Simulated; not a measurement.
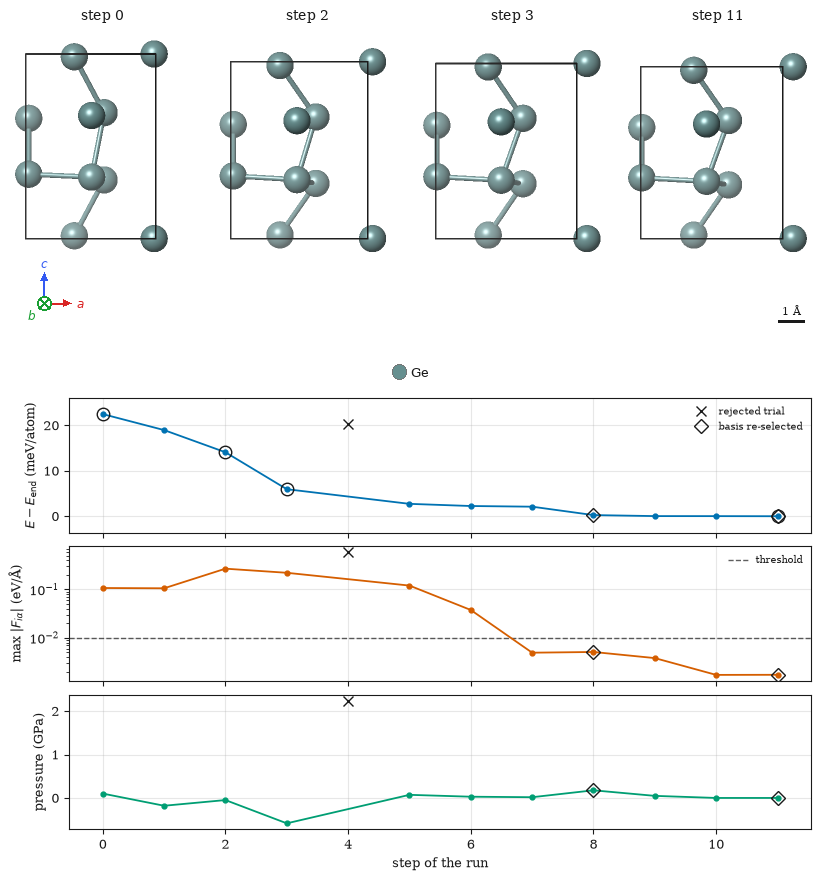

Frames of a relaxation of solid Ge (a generated structure, set up in P3_112), marked on the history of the run. Style: ball-and-stick. Shown: the cell of the calculation, along the b axis.

Level of theory: DFT PBE, scalar-relativistic, plane waves, PAW. (plane-wave cutoff 420 eV; k-point mesh 6 × 6 × 6; occupations gaussian; smearing width 0.1 eV; no spin polarisation; cell and atoms relaxed; force threshold 0.01 eV/Å; at most 80 steps)

> Describe the path.

The largest moves relative to the cell, 0.48 Å, are those of Ge atoms. Cell: a = b 5.873 → 6.413 Å (+9.2 %), c 7.207 → 6.708 Å (−6.9 %). Volume +11.0 %. Some distances before and after: Ge–Ge 2.608 → 2.526 Å, Ge–Ge 2.562 → 2.512 Å, Ge–Ge 2.487 → 2.514 Å, Ge–Ge 2.602 → 2.578 Å. Bond angles that change, for instance: Ge–Ge–Ge 81.7° → 99.1°, Ge–Ge–Ge 96.5° → 82.4°, Ge–Ge–Ge 94.1° → 106.1°. The space group stays P3_112 (No. 151). The energy falls by 22.5 meV per atom in 8 accepted moves (11 points after the start). Largest force component: 0.11 eV/Å at the start, 0.0017 eV/Å at the end. The pressure goes from 0.10 to 0.00 GPa. The line search rejected the trial step at point 4 of the run, counted from 0. At 2 points the geometry stayed and the basis and grid were re-selected for the new cell (energy shift of 1.9 meV per atom at most each time). Cost: 5.3 min on 1 thread of Intel(R) Xeon(R) 6975P-C (Granite Rapids), with other jobs on the host, peak memory 0.83 GiB. Energy changes below include the shifts from bases selected anew. From step 0 to 2: Ge atoms move most (0.25 Å), volume +6.4 %, energy −8.4 meV per atom. From step 2 to 3: Ge atoms move most (0.21 Å), volume +4.8 %, energy −8.1 meV per atom. From step 3 to 11: volume −0.4 %, energy −6.0 meV per atom.
